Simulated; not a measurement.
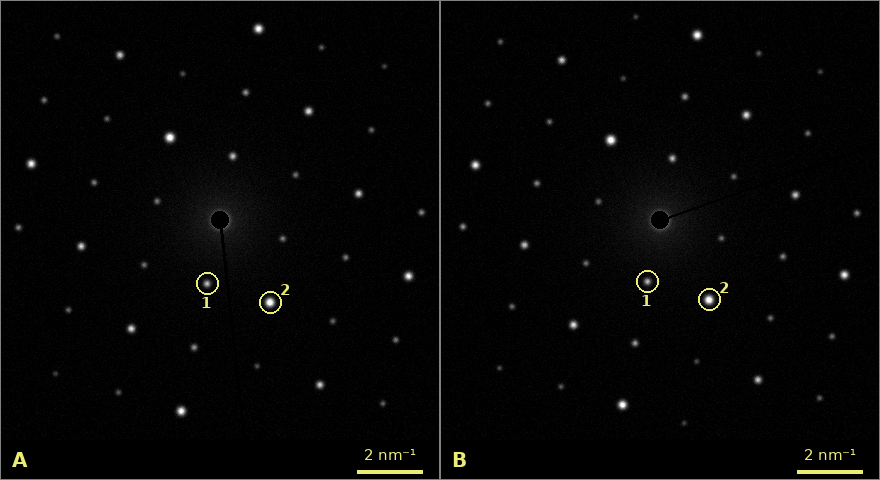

Kinematic electron diffraction patterns (120 kV, B = 0.5 Å², same scale) along [101] of the run's own cell, for the start and the end of one relaxation of Ga2Se3 with DFT, PAW plane waves, pbe. k mesh 4×4×4. The start is a generated model structure, and the relaxation ends in the nearest stationary point of its symmetry, not necessarily the ground state. Spot 1 is 0 -1 0 and spot 2 is 1 -2 -1 in both.

Start structure:

```
CELL_PARAMETERS angstrom
0.00000 6.68642 0.00000
5.80657 -3.34321 0.00000
3.79952 0.00000 -6.28118
ATOMIC_POSITIONS crystal
Ga 0.44447 0.08426 0.87488
Ga 0.63979 0.08426 0.37488
Ga 0.13232 0.40052 0.88441
Ga 0.26820 0.40052 0.38441
Se 0.08110 0.99000 0.01620
Se 0.90890 0.99000 0.51620
Se 0.24530 0.67560 0.50010
Se 0.43030 0.67560 0.00010
Se 0.75810 0.34820 0.99160
Se 0.59010 0.34820 0.49160
```

> Which pattern belongs to the start structure, and which to the relaxed one?

A is the start: its cell gives d(1) = 4.968 Å, d(2) = 3.350 Å and an angle of 42.7°. B is the relaxed structure, with d(1) = 5.139 Å (+3.4 %), d(2) = 3.445 Å (+2.8 %) and 43.0°.

> Summarise the relaxation behind the change.

The volume changed by +8.1 % to 26.36 Å³ an atom; with the mean shift removed, the atoms moved by up to 0.06 Å relative to the cell; the space group stayed Cc (No. 9); the free energy fell by 36 meV an atom. Relaxed cell: a = 6.854 Å, b = 6.892 Å, c = 7.484 Å, α = 63.67°, β = 90.00°, γ = 119.82°.

Time and hardware: the run behind this (10 atoms in its input) took 3.3 min of wall time on 2 threads of Arm Neoverse V2, with a peak memory of 0.88 GiB. The command was `dft run input.yaml --threads 2 --pin off --max-ram 3584MiB --backend cpu --events-out ev --progress --plain --runs-dir out`. The host was shared with other jobs. The program was a development build.
